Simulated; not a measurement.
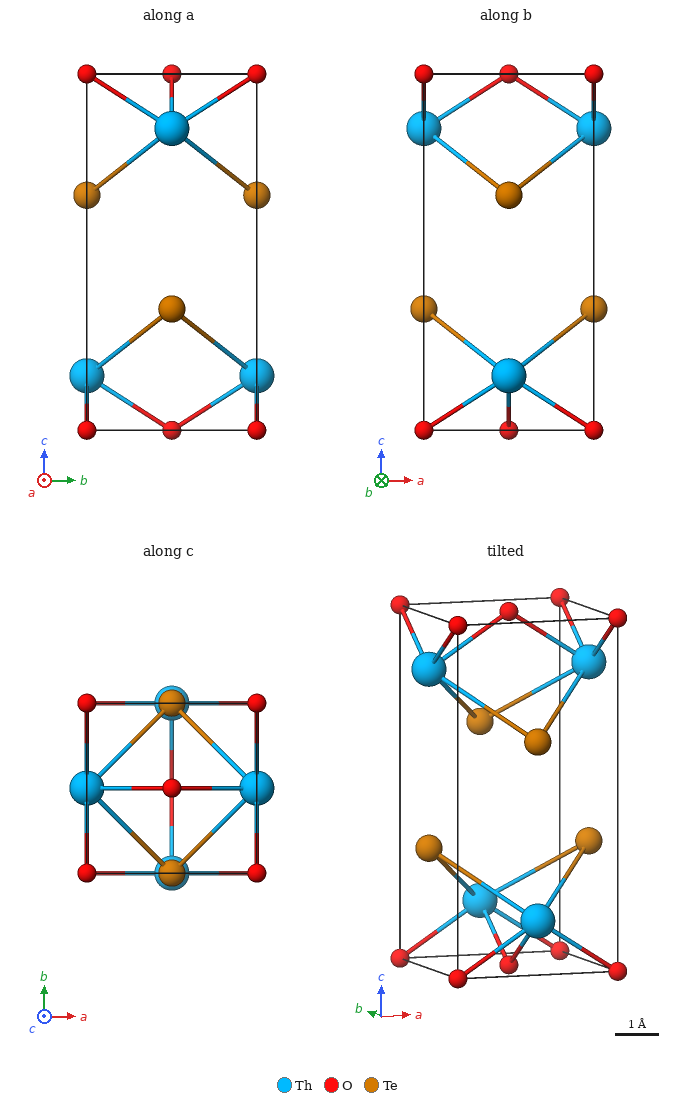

The image is a ball-and-stick drawing of a crystal, viewed along the a axis, along the b axis, along the c axis and slightly off an axis. The conventional unit cell is drawn as a box.

Lattice parameters: a = 4.0385 Å, b = 4.0385 Å, c = 8.4652 Å, α = 90.000°, β = 90.000°, γ = 90.000°.

> From the views, write a CIF in P1 with every atom of the cell, with free fractional coordinates to two decimals.

```cif
data_structure
_symmetry_space_group_name_H-M 'P 1'
_symmetry_Int_Tables_number 1
_cell_length_a 4.0385
_cell_length_b 4.0385
_cell_length_c 8.4652
_cell_angle_alpha 90.000
_cell_angle_beta 90.000
_cell_angle_gamma 90.000
_cell_volume 138.06
loop_
_atom_site_label
_atom_site_type_symbol
_atom_site_fract_x
_atom_site_fract_y
_atom_site_fract_z
_atom_site_occupancy
Th1 Th 0.50 0.00 0.15 1
Th2 Th 0.00 0.50 0.85 1
O1 O 0.00 0.00 0.00 1
O2 O 0.50 0.50 0.00 1
Te1 Te 0.50 0.00 0.66 1
Te2 Te 0.00 0.50 0.34 1
```

Provenance: a structure type known for this compound. It was relaxed with the program, DFT PBEsol, scalar-relativistic, plane waves, PAW under a constraint or pressure on the cell, so some stress remains.

Timing: a run of the PBEsol fixed-volume relaxation behind this (6 atoms in its input) needed 14 s of wall time on 4 threads of Arm Neoverse V1, with a peak memory of 0.55 GiB. The command was `dft run input.yaml --threads 4 --pin off --max-ram 8192MiB --backend cpu --events-out ev --progress --plain --runs-dir out`. The host was shared, and the program was a development build.
